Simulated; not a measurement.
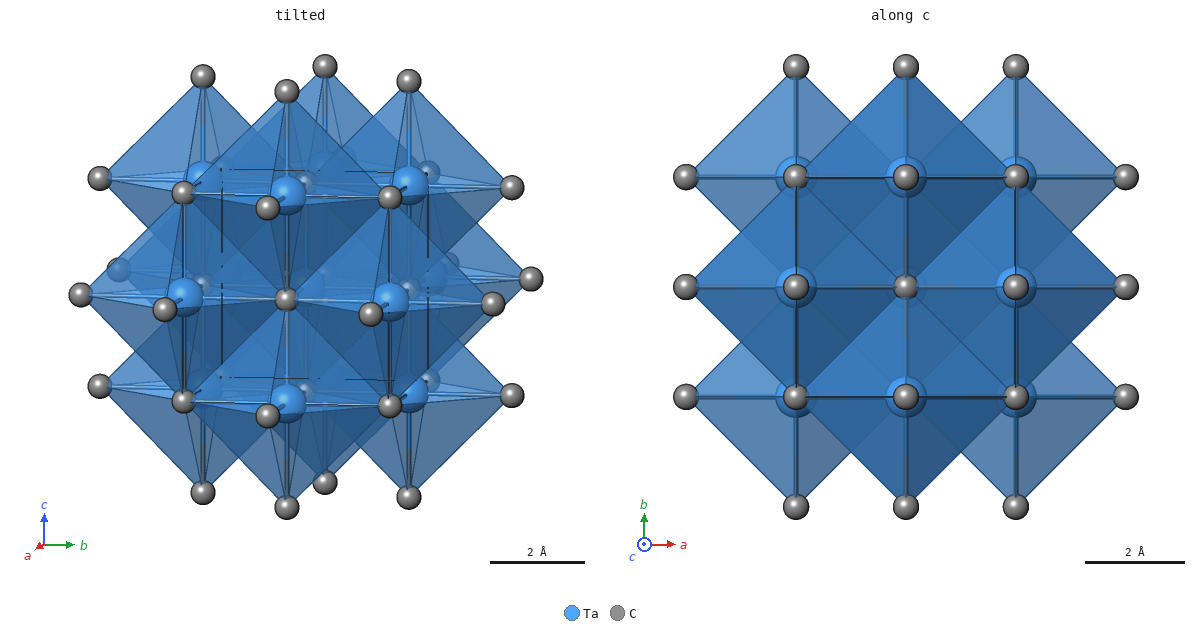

View slightly off an axis and along the c axis, drawn as a polyhedral model. The conventional unit cell is drawn as a box. Some neighbours outside the box are added.

TaC, rock salt (NaCl type), space group Fm-3m (No. 225), a = 4.475 Å, b = 4.475 Å, c = 4.475 Å, α = 90.00°, β = 90.00°, γ = 90.00°. Source of the structure: a random cell made by a generator, so it need not be a real form of the compound. Earlier steps of the study may have refined or changed the cell and positions. The program was used for an electronic-structure calculation on it.

This one geometry was computed with an electronic-structure code (DFT, plane waves, PAW) at three levels of theory: PBE, PBE with spin-orbit coupling and PBEsol.

> Which level gives the highest pressure at this volume, and what does that say about its equilibrium volume?

Highest: PBE (0.0 GPa) and PBE with spin-orbit coupling (-0.3 GPa), which points to the largest equilibrium volume. Lowest, with the smallest volume: PBEsol (-7.9 GPa). Levels within 0.5 GPa of each other can't be told apart.

> How does the band gap change with the level of theory?

All levels give a metal.

> Collect the results in a table.

| level | cutoff (eV) | k-mesh of the run's cell | gap (eV) | pressure (GPa) |
| --- | --- | --- | --- | --- |
| PBE | 420 | 22×22×22 | metal | 0.0 |
| PBE with spin-orbit coupling | 420 | 22×22×22 | metal | -0.3 |
| PBEsol | 420 | 22×22×22 | metal | -7.9 |

Gaps are taken on the k-mesh, the band path or extra points of each run.

Wall time of the runs with 2 atoms in the input: PBE single point, 20 s; PBEsol single point, 21 s; PBE single point with spin-orbit coupling, 21 s. They ran on one thread of AMD EPYC 9R45 (Zen 5). Launch command: `dft run input.yaml --threads 1 --pin off --max-ram 2560MiB --backend cpu --events-out ev --progress --plain --runs-dir out`. Each time covers all that its run computed. The hosts were shared, and the program was a development build.
